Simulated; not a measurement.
Input file:

```
crystal:
  lattice:
    - [0.0, 3.4741300437, 3.4741300437]
    - [3.4741300437, 0.0, 3.4741300437]
    - [3.4741300437, 3.4741300437, 0.0]
  atoms:
    - { symbol: Sb, position: [0.125, 0.125, 0.125] }
    - { symbol: Sb, position: [0.875, 0.875, 0.875] }
hamiltonian:
  xc: r2scan
  pseudopotentials:
    kind: paw
    paw:
      Sb: "pseudopotentials/Sb.paw"
basis:
  ecutwfc: 500
  fft_grid_basis: typed
kpoints:
  mp_grid: { grid: [4, 4, 4], shift: [0, 0, 0] }
magnetization:
  spin_polarized: false
scf:
  occupations: { method: fermi_dirac, width: 0.1 }
output:
  write_density: true
  write_potential: true
  elf: true
  volumetric_format: npy
```

Launched as:

```sh
dft run input.yaml --threads 4 --pin off --max-ram 8192MiB --backend cpu --events-out ev --progress --plain --runs-dir out
```

Below, planes, directions and counts refer to the conventional cell (a = 6.95 Å, b = 6.95 Å, c = 6.95 Å, α = 90.00°, β = 90.00°, γ = 90.00°).

Space group Fd-3m; set up as Sb, diamond; a generated structure, not necessarily the stable one.

Level of theory: DFT, r2SCAN, plane waves (500 eV) with PAW, scalar-relativistic.

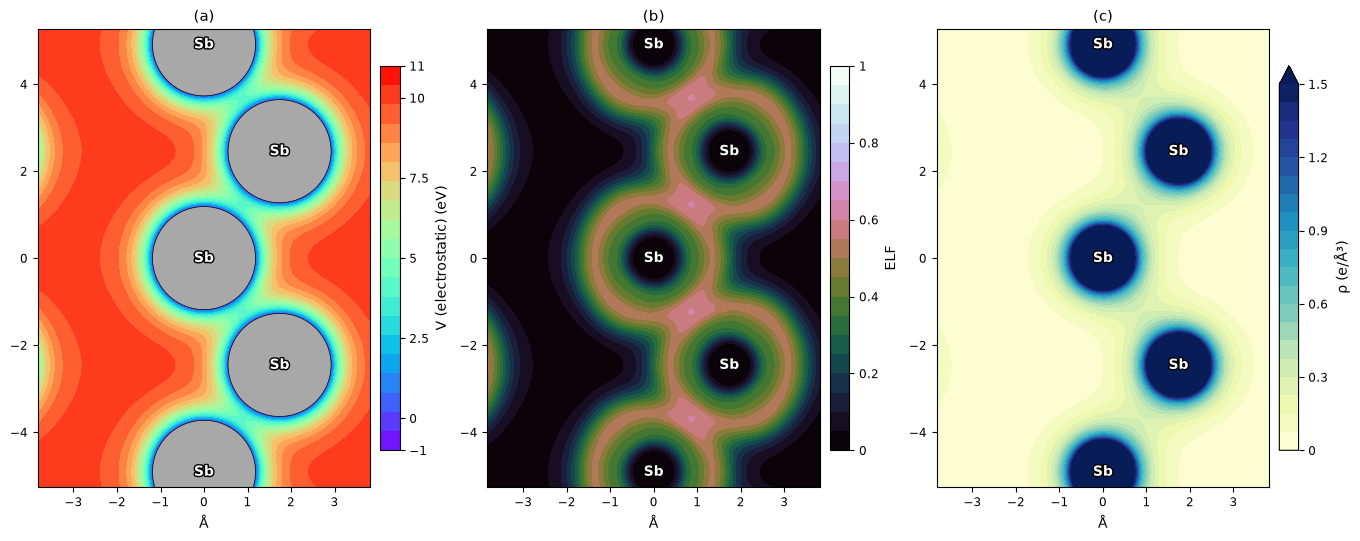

Sb. (a) electrostatic potential energy of an electron; (b) ELF; (c) valence charge density (pseudo) on the (101) plane of the conventional cell. Grey discs cover the atomic cores in the potential map.

**Describe what can be read from this map.**

- The section cuts through Sb sites.
- Sb–Sb (3.01 Å): the density is about 0.3 e/Å³ at the midpoint; the ELF peaks at about 0.60 between the atoms.
- Between the atoms the lowest density in this plane is 0.009 e/Å³.
- Outside the cores the potential energy rises away from the atoms and is highest about 3.0 Å from the nearest atoms; its zero is arbitrary.

**Does the calculation make it a metal, or give it a gap?**

It has no gap at the Fermi level at this level of theory.

Time and hardware: the run behind this (2 atoms in its input) took 0.73 s of wall time on 4 threads of Arm Neoverse V2, with a peak memory of 0.45 GiB. The host was shared with other jobs. The program was a development build.
